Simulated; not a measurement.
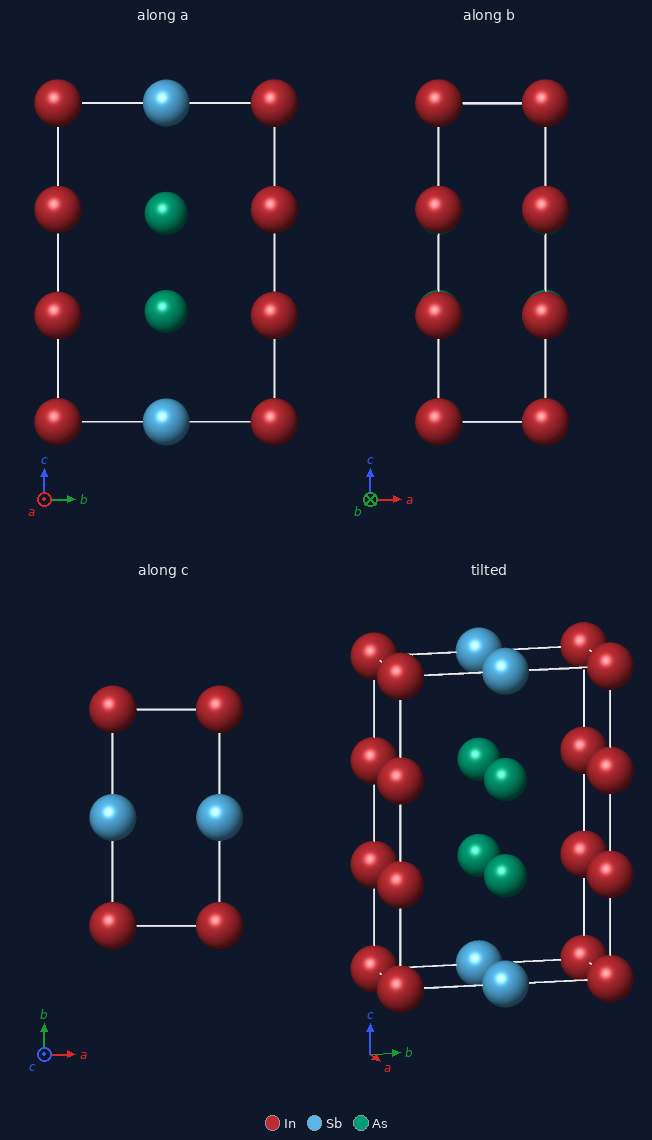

The figure gives a spheres-only picture of the atoms, viewed along the a axis, along the b axis, along the c axis and slightly off an axis. Thin lines show the conventional unit cell, with boundary atoms drawn in all their periodic places.

Lattice parameters: a = 2.962 Å, b = 6.007 Å, c = 8.851 Å, α = 90.00°, β = 90.00°, γ = 90.00°.

Q: Write the structure as a table of Wyckoff sites, with free fractional coordinates to two decimals.

A: Space group Pmmm (No. 47).
```
atom  site     x     y     z
  In    1a  0.00  0.00  0.00
  In    2q  0.00  0.00  0.33
  Sb    1e  0.00  0.50  0.00
  As    2r  0.00  0.50  0.35
```

The initial geometry was a structure type filled with these elements by a generator (whether the compound takes this form wasn't checked). Earlier steps of the study may have refined or changed the cell and positions. It was the input of a calculation with the program.

Cost: the PBE single point behind this (12 atoms in its input) took 80 s of wall time on one thread of Intel Xeon at 2.7 GHz, with a peak memory of 0.97 GiB. The host was shared with other jobs. The program was a development build.
